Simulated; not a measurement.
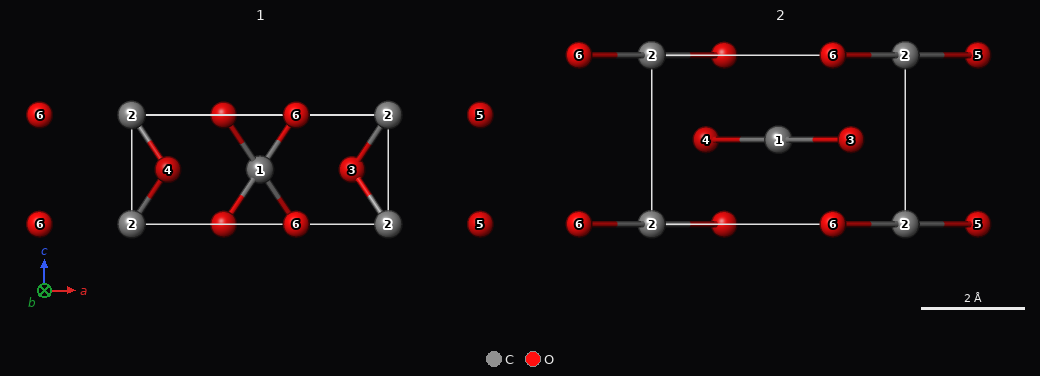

Two geometries of crystalline CO₂ (built on the MgF2-58 type type), drawn at one scale. One is the start of a relaxation, the other its converged end. Style: ball-and-stick. Shown: the cell of the calculation, along the b axis.

These are results of DFT, PBEsol, plane waves, PAW, not measurements. Settings: plane-wave cutoff 420 eV; k-point mesh 4 × 4 × 6; occupations fermi dirac; smearing width 0.03 eV; no spin polarisation; cell and atoms relaxed; force threshold 0.01 eV/Å; at most 120 steps.

Which geometry has the lower energy?

Answer. Structure 1 is the relaxed one. The largest moves relative to the cell, 0.43 Å, are those of O3, O4, O5 and O6. O4 goes along [−2 1 0]. C stays in place. The volume changes by −34.5 %, with a 4.964 → 5.022 Å (+1.2 %), b 5.061 → 5.071 Å (+0.2 %), c 3.306 → 2.137 Å (−35.4 %). Near-neighbour distances that change, for instance: C1–O5 2.166 → 1.459 Å, C1–O3 2.154 → 2.575 Å. New near contacts form: C1–O5 (2.17 → 1.46 Å), C1–O6 (2.17 → 1.46 Å), C2–O3 (2.17 → 1.46 Å), C2–O4 (2.17 → 1.46 Å). The space group stays Pnnm (No. 58). After 18 accepted moves (23 points after the start) the energy has fallen by 2693 meV per atom. Largest force component: 0.62 eV/Å at the start, 0.00039 eV/Å at the end. Pressure: −36.65 GPa at the start and −0.01 GPa at the end. The line search rejected the trial step at point 21 of the run, counted from 0. At 4 points the geometry stayed and the basis and grid were re-selected for the new cell (energy shift of 2.8 meV per atom at most each time).

A run of the PBEsol relaxation behind this (6 atoms in its input) took 23 s (wall time) on 2 threads of Intel Xeon 6975P-C (Granite Rapids), with a peak memory of 0.42 GiB. Launch command: `dft run input.yaml --threads 2 --pin off --max-ram 2211MiB --backend cpu --events-out ev --progress --plain --runs-dir out`. The host was shared with other jobs. The program was a development build.
